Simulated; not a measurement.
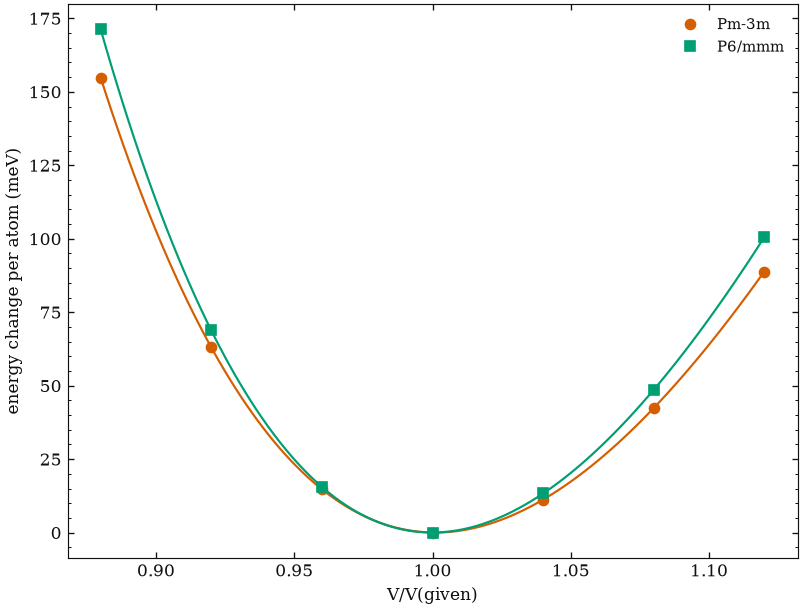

Calculation: plane-wave DFT, scalar-relativistic PAW made under PBE with cores redone for the functional, no dispersion; the given relaxed cell is scaled uniformly, energy at zero smearing counts from the unscaled cell, pressure at the given Fermi-Dirac smearing is positive in compression. Level: PBEsol, no spin polarisation.

```
       setting   value
   wave cutoff  420 eV
smearing width  0.1 eV
```

Figure. Energy change per atom against V/V(given), with one curve for each structure, for Au. Each energy curve has its own zero, so the curves don't rank the structures.

Settings that differ: Pm-3m: k mesh 13×13×13; P6/mmm: k mesh 9×9×13; V(given) differs: Pm-3m 19.56 Å³/atom, P6/mmm 17.37 Å³/atom.

The fitted equilibrium volumes, smallest first, are P6/mmm 17.36, Pm-3m 19.58 Å³/atom. The fitted bulk moduli, smallest first, are Pm-3m 131, P6/mmm 165 GPa.

Time and hardware: 14 timed runs behind this (PBEsol equation of state) took 0.83 to 5.3 s of wall time each (median 2.4 s), on 2 threads (processor not recorded). The program was a development build.
